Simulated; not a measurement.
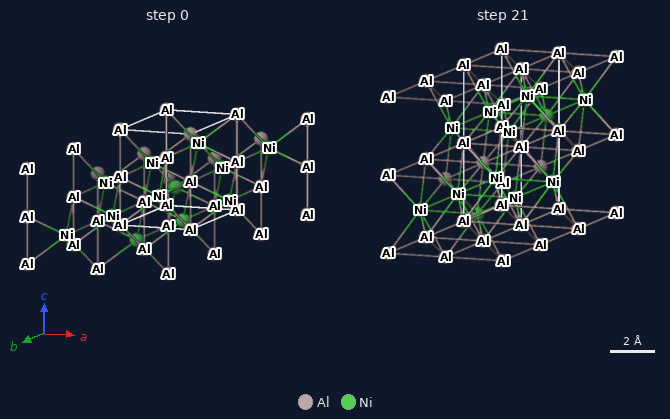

The structure of a crystal of AlNi (built on the nickel arsenide_194 type) (coarse preliminary run) before (left) and after (right) a relaxation, at one scale.

The picture is a ball-and-stick view of the cell of the calculation, repeated 2 × 3 × 1 with one cell outlined, seen from a free direction.

Case: nickel arsenide type (P6_3/mmc, No. 194).

All numbers below come from DFT r2SCAN, scalar-relativistic, plane waves, PAW.

Input
```yaml
crystal:
  lattice:
    - [3.3122426195, 0.0, 0.0]
    - [-1.6561213097, 2.8684862519, 0.0]
    - [0.0, 0.0, 4.7317755675]
  atoms:
    - { symbol: Al, position: [0.0, 0.0, 0.0] }
    - { symbol: Al, position: [0.0, 0.0, 0.5] }
    - { symbol: Ni, position: [0.3333333333, 0.6666666667, 0.25] }
    - { symbol: Ni, position: [0.6666666667, 0.3333333333, 0.75] }
basis:
  ecutwfc: 500
kpoints:
  mp_grid: { grid: [6, 6, 4] }
hamiltonian:
  xc: r2scan
scf:
  occupations: { method: gaussian, width: 0.1 }
  lower_state_search: "off"
output:
  forces: true
  stress: true
  eigenvalues: true
relax:
  adjacent_minimum: "off"
  f_tol: 0.04
  max_steps: 70
  cell: { stress_tol: 0.4 }
```

Command:
```bash
dft run input.yaml --threads 1 --pin off --max-ram 3072MiB --backend cpu --events-out ev --progress --plain --runs-dir out
```

What changed between the two?

No atom moves by more than 0.005 Å relative to the cell. Cell: a = b 3.312 → 2.695 Å (−18.6 %), c 4.732 → 7.735 Å (+63.5 %). Volume +8.2 %. Among the contacts that change: Al1–Al2 2.366 → 3.867 Å, Ni3–Ni3 3.312 → 2.695 Å, Al1–Al1 3.312 → 2.695 Å, Al1–Ni3 2.249 → 2.482 Å. Near contacts open: Al1–Al2 (2.37 → 3.87 Å). Bond angles that change, for instance: Al1–Ni3–Al2 63.5° → 102.4°, Ni3–Al1–Ni4 85.1° → 114.2°, Ni3–Al1–Ni3 94.9° → 65.8°. The space group stays P6_3/mmc (No. 194). After 18 accepted moves (21 points after the start) the energy has fallen by 787 meV per atom. All forces vanish by symmetry, so only the cell relaxes. The pressure goes from 46.83 to 0.05 GPa. The line search rejected the trial step at point 11 of the run, counted from 0. The SCF was repeated twice at an unchanged geometry on a basis and grid sized afresh for the cell, which shifted the energy by 132 meV per atom at most.

Timing: the r2SCAN cell relaxation behind this (4 atoms in its input) took 2.2 min of wall time on one thread of Arm Neoverse V2, with a peak memory of 0.46 GiB. The host was shared, so the time is rough. The program was a development build.
